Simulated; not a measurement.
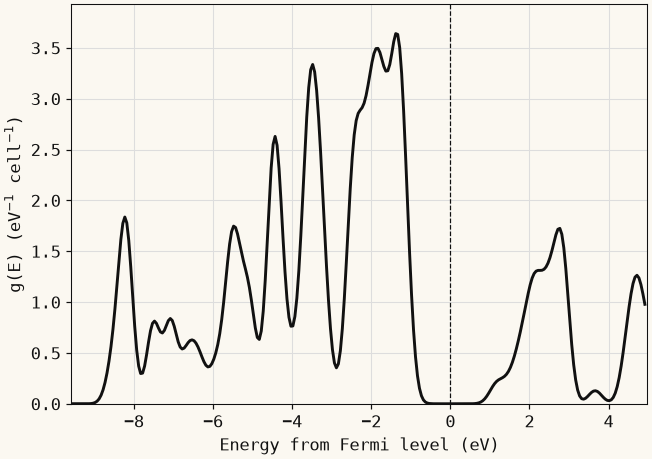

Density of states. Energies are counted from the Fermi level, put mid-gap where there is a gap. The curve is built from the levels of the k mesh with Gaussians 0.4 eV wide, which also blur the band edges.

System: SnS2, space group R-3m, 3 atoms in the cell, CdCl2 (3R octahedral) bulk type, uniaxial (z) strain +5.2%.

```
Sn S
1.0
     1.83073    1.05697    6.33112
    -1.83073    1.05697    6.33112
     0.00000   -2.11394    6.33112
Sn S
1 2
Direct
  0.00000 0.00000 0.00000
  0.25607 0.25607 0.25607
  0.74393 0.74393 0.74393
```

Computed with an electronic-structure code: DFT, HSE06, plane waves, PAW, no spin polarisation, 6×6×6 k mesh.

Question: Metal or insulator, going by the density of states?

Answer: There is a gap; over the k points computed it is 2.16 eV (indirect; the smallest direct gap is 2.40 eV).

Question: How wide is the upper valence band?

Answer: The upper group of valence states starts about 7.5 eV under the valence-band top (which lies at −1.1 eV on this axis), with a gap beneath it; it holds about 12 electrons a cell.

Time and hardware: the HSE06 single point behind this (3 atoms in its input) took 1.8 min on 4 threads of Arm Neoverse V1. The command was `dft run input.yaml --threads 4 --pin off --max-ram 3686MiB --backend cpu --events-out ev --progress --plain --runs-dir out`. The host was shared, and the program was a development build.
